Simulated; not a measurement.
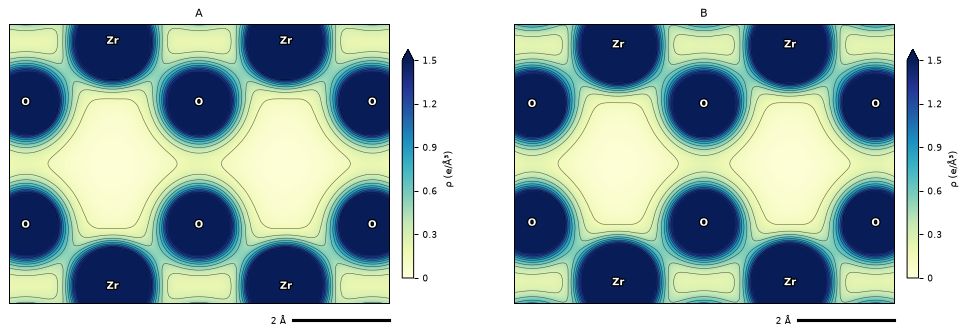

ZrO2. The valence electron density of two cells that differ in size and shape, on the (011̄) plane of each (indices in the axes of the calculation cell), at one length scale and on one colour scale: A has 11.0 Å³ an atom and B 10.5.

All numbers below come from DFT, HSE06, plane waves, PAW.

The density is the valence pseudo-density of a PAW calculation; it isn't the true density close to the nuclei.

The larger cell:

```yaml
crystal:
  lattice:
    - [0.00000, 2.54471, 2.54471]
    - [2.54471, 0.00000, 2.54471]
    - [2.54471, 2.54471, 0.00000]
  atoms:
    - { symbol: Zr, position: [0.00000, 0.00000, 0.00000] }
    - { symbol: O, position: [0.25000, 0.25000, 0.25000] }
    - { symbol: O, position: [0.75000, 0.75000, 0.75000] }
```

The smaller cell: a = 3.567 Å, b = 3.567 Å, c = 3.491 Å, α = 60.71°, β = 60.71°, γ = 58.58°.

Question: What changes from the larger cell to the smaller?

Answer: From the larger cell to the smaller, Zr–O goes from 2.20 to 2.17 Å, and the density at its midpoint from 0.53 to 0.57 e/Å³; the pressure goes from −3.0 to 11 GPa; the Kohn–Sham gap goes from 5.0 eV to 4.7 eV.

Time and hardware: of two timed runs behind this (HSE06 single point; inputs of 3 atoms), the shorter took 18 s of wall time and the longer 20 s, on one NVIDIA H100 GPU, with 2 threads of AMD EPYC 7R13 (Zen 3). The hosts were shared with other jobs. The program was a development build.
